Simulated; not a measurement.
## What a change does: single-point calculation on Cr

System: Cr (Fd-3m, 2 atoms in the cell).
Method of the first run: DFT, RPBE, plane waves (420 eV) with PAW, scalar-relativistic, spin-polarised.

Text and figures count atoms from 1; the logs count them from 0 in places.

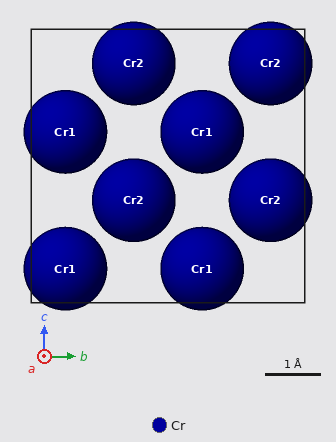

**Figure 1.** The structure (spheres-only view of the cell 4 times as large as that of the calculation, set on its symmetry axes, along the a axis; atoms are numbered from 1 in the order of the input).

Input, the first run:
```yaml
crystal:
  lattice:
    - [0.0, 2.503883943, 2.503883943]
    - [2.503883943, 0.0, 2.503883943]
    - [2.503883943, 2.503883943, 0.0]
  atoms:
    - { symbol: Cr, position: [0.125, 0.125, 0.125], spin: -2.235 }
    - { symbol: Cr, position: [0.875, 0.875, 0.875], spin: 2.235 }
hamiltonian:
  xc: rpbe
  pseudopotentials:
    kind: paw
    paw:
      Cr: "pseudopotentials/Cr.paw"
basis:
  ecutwfc: 420
  fft_grid_basis: typed
kpoints:
  mp_grid: { grid: [17, 17, 17], shift: [0, 0, 0] }
magnetization:
  spin_polarized: true
scf:
  occupations: { method: fermi_dirac, width: 0.05 }
output:
  stress: true
```

Hardware: 2 threads of an Arm (aarch64) CPU, shared host.

Output, shortened to warnings, some set-up lines, iterations and results (the first run):
```
Basis set: ecut = 420 eV, 609 PW (Γ)
Symmetry: 24 space group operations
k-points: 165 of 4913 (time reversal used)
Initial density: superposition of atomic densities (chi_scale 0.1, normalization cell)
[...]
SCF iter   1: F=—  HF=-6762.406500 eV  |F-HF|=—  |Δ(HF+E_count)|=         —  Δρ=9.23e-2 (↑9.23e-2 ↓9.23e-2)  dr2=3.60e0  dr2_m=1.44e0  M=0.000 μB ∫|m|=2.005 μB  β_m=0.30  …
SCF iter   2: F=—  HF=-6760.439594 eV  |F-HF|=—  |Δ(HF+E_count)|=    1.97e0  Δρ=2.62e-2 (↑2.62e-2 ↓2.62e-2)  dr2=6.95e-1  dr2_m=2.02e-3  M=0.000 μB ∫|m|=3.098 μB  β_m=0.34  …
SCF iter   3: F=—  HF=-6760.233988 eV  |F-HF|=—  |Δ(HF+E_count)|=   2.06e-1  Δρ=3.06e-2 (↑3.06e-2 ↓3.06e-2)  dr2=6.34e-2  dr2_m=2.40e-1  M=-0.000 μB ∫|m|=3.802 μB  β_m=0.67  …
SCF iter   4: F=—  HF=-6760.406432 eV  |F-HF|=—  |Δ(HF+E_count)|=   1.72e-1  Δρ=2.24e-2 (↑2.24e-2 ↓2.23e-2)  dr2=2.07e-2  dr2_m=1.31e-1  M=0.000 μB ∫|m|=4.273 μB  β_m=0.65  …
SCF iter   5: F=—  HF=-6760.422744 eV  |F-HF|=—  |Δ(HF+E_count)|=   1.63e-2  Δρ=5.78e-3 (↑5.76e-3 ↓5.78e-3)  dr2=1.96e-3  dr2_m=8.64e-3  M=-0.000 μB ∫|m|=4.347 μB  β_m=0.82  …
SCF iter   6: F=—  HF=-6760.423436 eV  |F-HF|=—  |Δ(HF+E_count)|=   6.92e-4  Δρ=1.12e-3 (↑1.12e-3 ↓1.05e-3)  dr2=4.46e-4  dr2_m=2.48e-4  M=0.000 μB ∫|m|=4.397 μB  β_m=0.88  …
SCF iter   7: F=—  HF=-6760.423333 eV  |F-HF|=—  |Δ(HF+E_count)|=   1.03e-4  Δρ=5.01e-4 (↑4.09e-4 ↓5.01e-4)  dr2=2.43e-5  dr2_m=5.63e-5  M=-0.000 μB ∫|m|=4.398 μB  β_m=0.94  …
SCF iter   8: F=—  HF=-6760.423325 eV  |F-HF|=—  |Δ(HF+E_count)|=   8.47e-6  Δρ=1.42e-4 (↑6.18e-5 ↓1.42e-4)  dr2=8.30e-6  dr2_m=7.56e-7  M=0.000 μB ∫|m|=4.400 μB  β_m=0.82  …
SCF iter   9: F=—  HF=-6760.423324 eV  |F-HF|=—  |Δ(HF+E_count)|=   7.60e-7  Δρ=1.25e-4 (↑1.25e-4 ↓6.15e-5)  dr2=2.18e-6  dr2_m=2.18e-6  M=-0.000 μB ∫|m|=4.401 μB  β_m=0.77  …
SCF iter  10: F=—  HF=-6760.423325 eV  |F-HF|=—  |Δ(HF+E_count)|=   4.25e-7  Δρ=4.87e-5 (↑4.87e-5 ↓4.25e-5)  dr2=1.53e-7  dr2_m=5.56e-7  M=-0.000 μB ∫|m|=4.400 μB  β_m=0.88  …
SCF iter  11: F=—  HF=-6760.423325 eV  |F-HF|=—  |Δ(HF+E_count)|=   8.52e-9  Δρ=5.70e-6 (↑5.70e-6 ↓3.27e-6)  dr2=2.17e-8  dr2_m=7.82e-10  M=0.000 μB ∫|m|=4.400 μB  β_m=0.94  …
SCF iter  12: F=-6760.423325 eV  HF=-6760.423325 eV  |F-HF|=3.07e-10  |Δ(HF+E_count)|=   5.10e-9  Δρ=9.29e-7 (↑9.29e-7 ↓7.15e-7)  dr2=2.53e-10  dr2_m=1.24e-10  M=0.000 μB …
SCF 1 converged in 12 iterations: F = -6760.423325 eV  dr2 = 2.53e-10
SCF converged after 12 iterations
Magnetization: 0.0000 μB (14.0000 up, 14.0000 down)
Absolute magnetization: 4.4002 μB (∫|ρ↑−ρ↓|, with the PAW one-centre terms)
Spin contamination: 1.6266 ħ² per cell (⟨S²⟩ above its minimum at these occupations)
Per-site moments (μB) at R_I (Å): [(-1.9386746122734757, 0.8944761798909528), (1.9386749310301195, 0.8944761798909528)]
Free energy (F): -6760.423325 eV
Harris-Foulkes:  -6760.423325 eV  (|F-HF|=3.07e-10)
Internal energy: -6760.412401 eV  (E = F + TS)
E sigma→0 (E₀):  -6760.417863 eV
Entropy (-TS):   -0.010924 eV (-5.462 meV/atom)
Fermi energy:    13.365649 eV
--- Per-component energies (eV) ---
  E_band       = -434.737560
  E_kinetic    = 695.290071
  E_local      = -3355.591345  (includes V_loc(G=0)·N_el)
  E_nonlocal   = 172.384771
  E_hartree    = 1454.343966
  E_xc         = -277.798959
  E_vxc        = -353.561110  (∫ρ·V_xc dr)
  E_paw        = -2412.991768  (= ΣΔE_a)
  E_vpaw       = -501.948221  (= ΣTr[D̂ρ^β])
  E_aug_tail   = 0.000735  (compensation charges beyond the density's cutoff)
  E_ewald      = -3035.948318
  E_core_change = -0.101553  (= ΣΔE_core)
  E_smearing   = -0.010924  (= −TS)
  E_closure    = 0.000000  (closes the sum)
  Σ components = -6760.423325   (vs F -6760.423325, Δ=0.00e0)
--- Stress (GPa, compression-positive) ---
       18.917397      -0.000000       0.000000
       -0.000000      18.917397      -0.000000
        0.000000      -0.000000      18.917397
  P = ⅓ Tr σ = 18.9174 GPa (189.174 kbar)
```

The input of the second run differs as follows (lines with − go, lines with + come):
```diff
-    - [0.0, 2.503883943, 2.503883943]
-    - [2.503883943, 0.0, 2.503883943]
-    - [2.503883943, 2.503883943, 0.0]
+    - [0.0, 2.4670567707, 2.4670567707]
+    - [2.4670567707, 0.0, 2.4670567707]
+    - [2.4670567707, 2.4670567707, 0.0]
```

What does this change do to the results?

With the same functional and potentials, the second run lies 91.1 meV per atom higher. The pressure goes from 18.92 to 24.04 GPa. The volume per atom goes from 15.70 to 15.02 Å³. The cell is scaled evenly with the atoms at fixed fractional positions, so −ΔP/Δ ln V estimates the bulk modulus midway between the two volumes: about 120 GPa. The SCF takes 11 iterations against 12. The plane waves at Γ go from 609 to 561.

Output, shortened to warnings, some set-up lines, iterations and results (the second run):
```
Basis set: ecut = 420 eV, 561 PW (Γ)
Symmetry: 24 space group operations
k-points: 165 of 4913 (time reversal used)
Initial density: superposition of atomic densities (chi_scale 0.1, normalization cell)
[...]
SCF iter   1: F=—  HF=-6762.350351 eV  |F-HF|=—  |Δ(HF+E_count)|=         —  Δρ=1.04e-1 (↑1.04e-1 ↓1.04e-1)  dr2=3.50e0  dr2_m=1.99e0  M=0.000 μB ∫|m|=1.684 μB  β_m=0.30  …
SCF iter   2: F=—  HF=-6760.215672 eV  |F-HF|=—  |Δ(HF+E_count)|=    2.13e0  Δρ=2.97e-2 (↑2.97e-2 ↓2.97e-2)  dr2=6.93e-1  dr2_m=4.47e-2  M=0.000 μB ∫|m|=2.740 μB  β_m=0.35  …
SCF iter   3: F=—  HF=-6759.999041 eV  |F-HF|=—  |Δ(HF+E_count)|=   2.17e-1  Δρ=2.65e-2 (↑2.65e-2 ↓2.65e-2)  dr2=5.14e-2  dr2_m=1.67e-1  M=-0.000 μB ∫|m|=3.469 μB  β_m=0.68  …
SCF iter   4: F=—  HF=-6760.229172 eV  |F-HF|=—  |Δ(HF+E_count)|=   2.30e-1  Δρ=1.93e-2 (↑1.93e-2 ↓1.93e-2)  dr2=2.55e-2  dr2_m=9.18e-2  M=0.000 μB ∫|m|=3.946 μB  β_m=0.70  …
SCF iter   5: F=—  HF=-6760.241729 eV  |F-HF|=—  |Δ(HF+E_count)|=   1.26e-2  Δρ=5.69e-3 (↑5.69e-3 ↓5.69e-3)  dr2=2.82e-3  dr2_m=8.18e-3  M=-0.000 μB ∫|m|=3.989 μB  β_m=0.85  …
SCF iter   6: F=—  HF=-6760.241151 eV  |F-HF|=—  |Δ(HF+E_count)|=   5.78e-4  Δρ=4.36e-4 (↑4.29e-4 ↓4.36e-4)  dr2=1.14e-4  dr2_m=1.75e-5  M=0.000 μB ∫|m|=4.041 μB  β_m=0.77  …
SCF iter   7: F=—  HF=-6760.241128 eV  |F-HF|=—  |Δ(HF+E_count)|=   2.33e-5  Δρ=1.68e-4 (↑1.62e-4 ↓1.68e-4)  dr2=1.86e-5  dr2_m=1.59e-6  M=-0.000 μB ∫|m|=4.026 μB  β_m=0.88  …
SCF iter   8: F=—  HF=-6760.241140 eV  |F-HF|=—  |Δ(HF+E_count)|=   1.25e-5  Δρ=1.07e-4 (↑3.83e-5 ↓1.07e-4)  dr2=2.76e-6  dr2_m=9.37e-7  M=0.000 μB ∫|m|=4.029 μB  β_m=0.85  …
SCF iter   9: F=—  HF=-6760.241141 eV  |F-HF|=—  |Δ(HF+E_count)|=   1.16e-6  Δρ=7.54e-5 (↑7.54e-5 ↓2.35e-5)  dr2=1.28e-6  dr2_m=4.73e-7  M=-0.000 μB ∫|m|=4.029 μB  β_m=0.69  …
SCF iter  10: F=—  HF=-6760.241141 eV  |F-HF|=—  |Δ(HF+E_count)|=   4.29e-8  Δρ=1.58e-5 (↑1.58e-5 ↓1.48e-5)  dr2=4.73e-8  dr2_m=4.42e-8  M=-0.000 μB ∫|m|=4.029 μB  β_m=0.85  …
SCF iter  11: F=-6760.241141 eV  HF=-6760.241141 eV  |F-HF|=1.54e-8  |Δ(HF+E_count)|=   7.08e-8  Δρ=6.27e-6 (↑6.08e-6 ↓6.27e-6)  dr2=2.46e-8  dr2_m=5.58e-9  M=-0.000 μB …
SCF 1 converged in 11 iterations: F = -6760.241141 eV  dr2 = 2.46e-8
SCF converged after 11 iterations
Magnetization: -0.0000 μB (14.0000 up, 14.0000 down)
Absolute magnetization: 4.0283 μB (∫|ρ↑−ρ↓|, with the PAW one-centre terms)
Spin contamination: 1.4257 ħ² per cell (⟨S²⟩ above its minimum at these occupations)
Per-site moments (μB) at R_I (Å): [(-1.7698930140324236, 0.8813202073518978), (1.7698921462433033, 0.8813202073518978)]
Free energy (F): -6760.241141 eV
Harris-Foulkes:  -6760.241141 eV  (|F-HF|=1.54e-8)
Internal energy: -6760.229223 eV  (E = F + TS)
E sigma→0 (E₀):  -6760.235182 eV
Entropy (-TS):   -0.011918 eV (-5.959 meV/atom)
Fermi energy:    14.139994 eV
--- Per-component energies (eV) ---
  E_band       = -415.292469
  E_kinetic    = 697.109797
  E_local      = -3286.144117  (includes V_loc(G=0)·N_el)
  E_nonlocal   = 172.934002
  E_hartree    = 1429.046597
  E_xc         = -278.336583
  E_vxc        = -354.344540  (∫ρ·V_xc dr)
  E_paw        = -2413.470527  (= ΣΔE_a)
  E_vpaw       = -502.930373  (= ΣTr[D̂ρ^β])
  E_aug_tail   = 0.000821  (compensation charges beyond the density's cutoff)
  E_ewald      = -3081.267661
  E_core_change = -0.101553  (= ΣΔE_core)
  E_smearing   = -0.011918  (= −TS)
  E_closure    = -0.000000  (closes the sum)
  Σ components = -6760.241141   (vs F -6760.241141, Δ=0.00e0)
--- Stress (GPa, compression-positive) ---
       24.035728      -0.000000       0.000000
        0.000000      24.035728      -0.000000
        0.000000      -0.000000      24.035728
  P = ⅓ Tr σ = 24.0357 GPa (240.357 kbar)
```

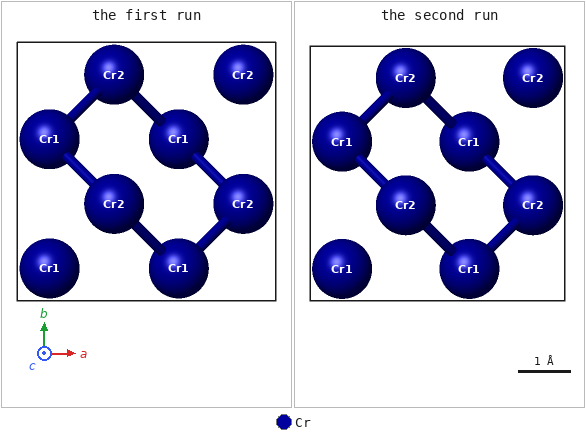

**Figure 2.** The two input geometries at one scale (ball-and-stick view of the cell 4 times as large as that of the calculation, set on its symmetry axes, along the c axis). The atoms keep their places relative to the cell (all moves are under 0.005 Å). Cell: a = b = c 5.008 → 4.934 Å (−1.5 %). Volume −4.3 %. Among the contacts that change: Cr1–Cr2 2.168 → 2.137 Å.

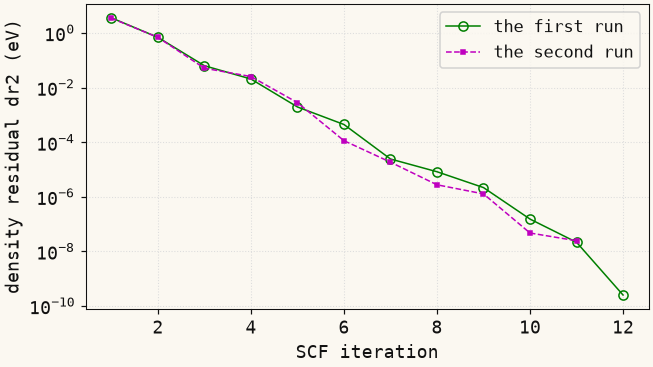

**Figure 3.** Convergence of the two runs: density residual dr2 against the SCF iteration. The first run takes 12 iterations in all, and the second run takes 11.

The two runs side by side:

```csv
quantity,the first run,the second run
outcome,converged,converged
free energy per atom (eV),−3380.2117,−3380.1206
"energy per atom, smearing taken to zero (eV)",−3380.2089,−3380.1176
net moment of the cell (μB),0.00,0.00
absolute moment of the cell (μB),4.40,4.03
pressure (GPa),18.92,24.04
volume per atom (Å³),15.70,15.02
SCF iterations,12,11
irreducible k-points,165,165
plane waves at Γ,609,561
wall time (shared host),12 s,12 s
```

For the first run: The cell is under a pressure of 18.9 GPa at this level, so it is not at its volume of zero pressure. For the second run: The cell is under a pressure of 24 GPa at this level, so it is not at its volume of zero pressure.
